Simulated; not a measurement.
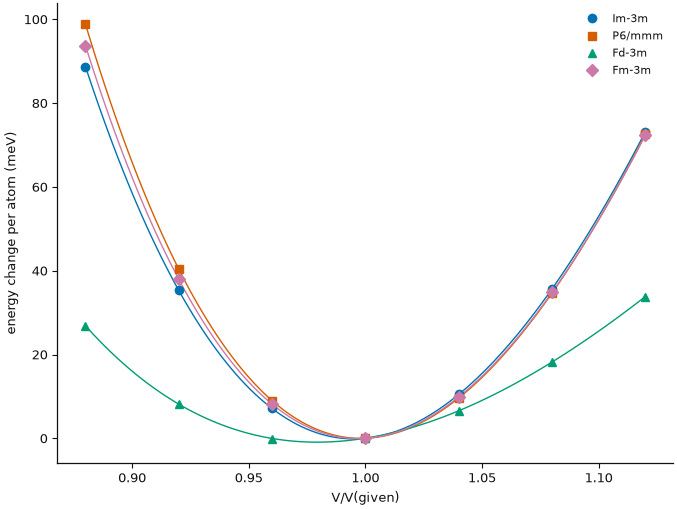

The figure shows the energy change per atom against V/V(given), with one curve for each structure, for Ti. Each energy curve has its own zero, so the curves don't rank the structures.

How it was computed, with an electronic-structure code: plane-wave DFT, scalar-relativistic PAW made under PBE with cores redone for the functional, no dispersion; the given relaxed cell is scaled uniformly, energy at zero smearing counts from the unscaled cell, pressure at the given Fermi-Dirac smearing is positive in compression. Level: RPBE, no spin polarisation.

- wave cutoff: 420 eV
- smearing width: 0.1 eV

Settings that differ: Im-3m: k mesh 15×15×15; P6/mmm: k mesh 9×9×12; Fd-3m: k mesh 11×11×11; Fm-3m: k mesh 15×15×15; V(given) differs: Im-3m 17.87 Å³/atom, P6/mmm 17.67 Å³/atom, Fd-3m 24.68 Å³/atom, Fm-3m 17.96 Å³/atom.

The numbers behind the figure:

Im-3m:
```tsv
V/V(given)	energy change per atom (meV)
0.88	88.75
0.92	35.33
0.96	7.13
1.00	0.00
1.04	10.49
1.08	35.70
1.12	73.16
```

P6/mmm:
```tsv
V/V(given)	energy change per atom (meV)
0.88	98.87
0.92	40.42
0.96	9.00
1.00	0.00
1.04	9.62
1.08	34.70
1.12	72.56
```

Fd-3m:
```tsv
V/V(given)	energy change per atom (meV)
0.88	26.85
0.92	8.27
0.96	-0.10
1.00	0.00
1.04	6.62
1.08	18.25
1.12	33.82
```

Fm-3m:
```tsv
V/V(given)	energy change per atom (meV)
0.88	93.75
0.92	37.99
0.96	8.17
1.00	0.00
1.04	9.90
1.08	34.86
1.12	72.35
```

Time and hardware: 28 timed runs behind this (RPBE equation of state) took 0.71 to 3.2 s of wall time each (median 1.3 s), on 2 threads of Arm Neoverse V1 or Arm Neoverse V2 (where recorded). Some hosts were shared, and the program was a development build.
